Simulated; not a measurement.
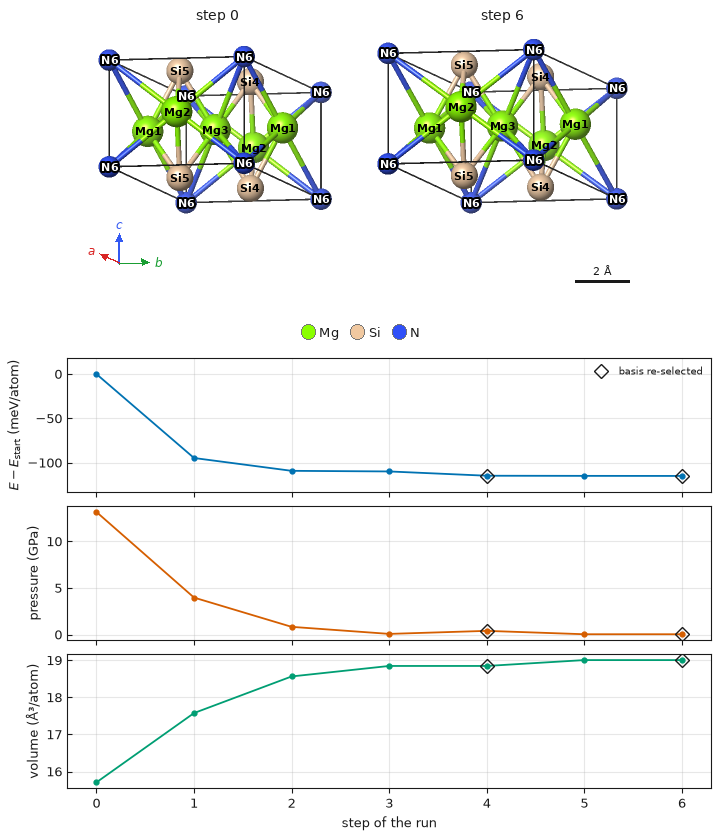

First and last geometry of a relaxation of crystalline Mg₃Si₂N (a generated structure, set up in P6/mmm) (coarse preliminary run), with the history of the run. A ball-and-stick model of the cell of the calculation, seen from a free direction.

The calculation used an electronic-structure code, DFT PBE, scalar-relativistic, plane waves, PAW. Settings: plane-wave cutoff 420 eV; k-point mesh 6 × 6 × 4; occupations gaussian; smearing width 0.1 eV; no spin polarisation; cell and atoms relaxed; force threshold 0.04 eV/Å; at most 70 steps.

### Read the history and describe the run.

It converged. Over 4 accepted moves (6 points after the start) the energy falls by 115 meV per atom. All forces vanish by symmetry, so only the cell relaxes. The pressure goes from 13.16 to 0.04 GPa. The SCF was repeated twice at an unchanged geometry on a basis and grid sized afresh for the cell, which shifted the energy by 4.8 meV per atom at most. No atom moves by more than 0.005 Å relative to the cell. The drawn cell changes as follows: a = b 5.074 → 5.483 Å (+8.1 %), c 4.228 → 4.379 Å (+3.6 %); the volume changes by +21.0 %. Among the contacts that change: Mg1–N6 3.302 → 3.509 Å, Mg1–Mg2 2.537 → 2.742 Å, Mg1–Si4 2.572 → 2.702 Å. Bond angles that change, for instance: Si4–Mg1–Si4 110.6° → 108.3°, Mg1–Si4–Mg1 110.6° → 108.3°, Si4–Mg1–Si5 69.4° → 71.7°. The space group stays P6/mmm (No. 191).

```
step  E − E(0), meV/atom  pressure, GPa  volume, Å³/atom                      note
   0                0.00          13.16           15.708                          
   1              -94.64           3.97           17.578                          
   2             -109.10           0.83           18.565                          
   3             -109.80           0.08           18.848                          
   4             -114.62           0.40           18.848  same geometry, new basis
   5             -114.78           0.04           19.006                          
   6             -114.87           0.04           19.006  same geometry, new basis
```

Limits of the set-up: the k-point mesh may be coarse for a cell with partly filled bands.

Run time: the PBE cell relaxation behind this (6 atoms in its input) took 55 s (wall time) on one thread of Intel Xeon at 2.5 GHz (Skylake/Cascade Lake), with a peak memory of 0.41 GiB. Launch command: `dft run input.yaml --threads 1 --pin off --max-ram 2560MiB --backend cpu --events-out ev --progress --plain --runs-dir out`. The host was shared with other jobs. The program was a development build.
